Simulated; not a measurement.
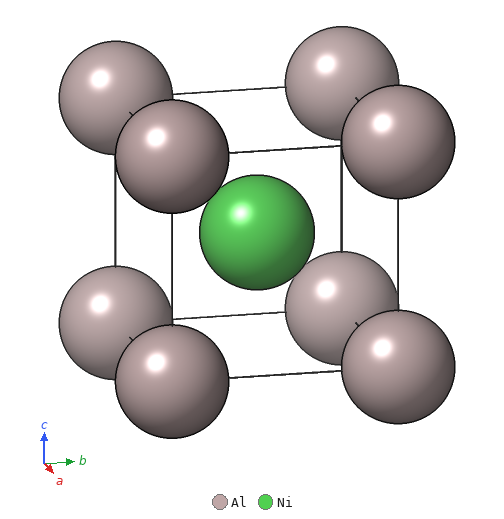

A spheres-only rendering, viewed slightly off an axis. The parallelepiped is the simulation cell.

```xyz
2
Lattice="2.8929 0.0000 0.0000 0.0000 2.8929 0.0000 0.0000 0.0000 2.8929" Properties=species:S:1:pos:R:3 pbc="T T T"
Al    0.0000    0.0000    0.0000
Ni    1.4464    1.4464    1.4464
```

All computed values are from the program, DFT r2SCAN, scalar-relativistic, plane waves, PAW. Settings: plane waves up to 500 eV, k-grid 20×20×20, Gaussian smearing of 0.1 eV, no spin polarisation (a spin-restricted run, not always the ground state).

### What net charge does each kind of atom have (Bader)?

Al +1.79 e; Ni -1.79 e.

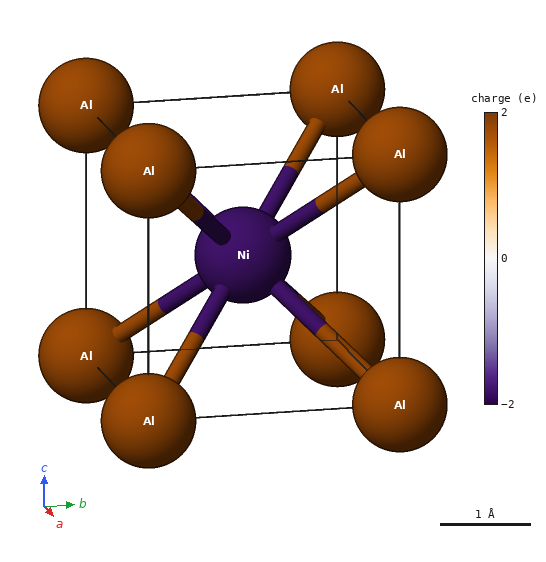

The atoms coloured by those charges.

Starting structure: a structure type filled with these elements by a generator (whether the compound takes this form wasn't checked). Earlier steps of the study may have refined or changed the cell and positions. It was the input of a calculation with the program.

At this level of theory the cell isn't at rest (stretched, at -5 GPa), so its distances can differ from those at equilibrium, the more so the softer the solid.

Cost: the r2SCAN single point behind this (2 atoms in its input) took 58 s (wall time) on one thread of Intel Xeon at 2.7 GHz, with a peak memory of 0.49 GiB. Command: `dft run input.yaml --threads 1 --pin off --max-ram 2560MiB --backend cpu --events-out ev --progress --plain --runs-dir out`. The host was shared with other jobs. The program was a development build.
